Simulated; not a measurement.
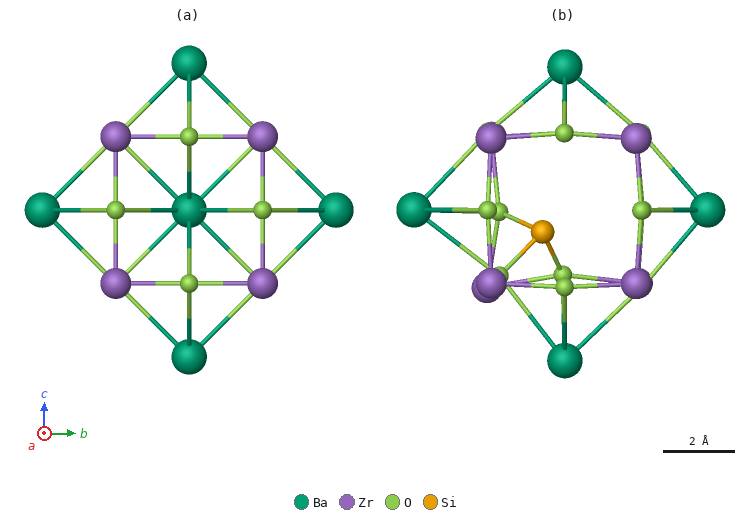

Left: perfect BaZrO3. Right: the same region with one point defect, after relaxing the atoms in a supercell of 40 sites. Style: ball-and-stick. Shown: the atoms within 4.6 Å of one point, in a slice 4.2 Å thick across the line of sight, along the a axis.

Method: DFT, PBEsol, PAW, plane waves. Settings: plane-wave cutoff 420 eV; k-point mesh 1 × 1 × 1; mesh shifted by (0.25, 0.25, 0.25); no spin polarisation. Fermi-Dirac smearing of 0.01 eV. The axes drawn are those of the host's conventional cell.

**What kind of defect was made?**

A barium atom is replaced by silicon.

The charge state of the cell is 0.

**How does the lattice respond?**

In the host the Ba atom has 12 O at 2.96 Å; the Si atom ends with 3 O at 1.83 to 1.84 Å. Of the host's atoms, an oxygen atom moves furthest from its site, by 0.35 Å. The Si atom itself moves about 1.07 Å from where it was put, the exact value depending on how a shift of the host is counted.

Limits of the set-up: the periodic images lie only 8.4 Å apart, so the values are limited by the cell's size.

A run of the PBEsol relaxation behind this (40 atoms in its input) took 45 s of wall time on 7 threads of Arm Neoverse V2. Command: `dft run in.yaml --threads 7 --pin off --max-ram 13300MiB --runs-dir r --events-out ev --progress --plain`. The machine was shared, and the program was a development build.
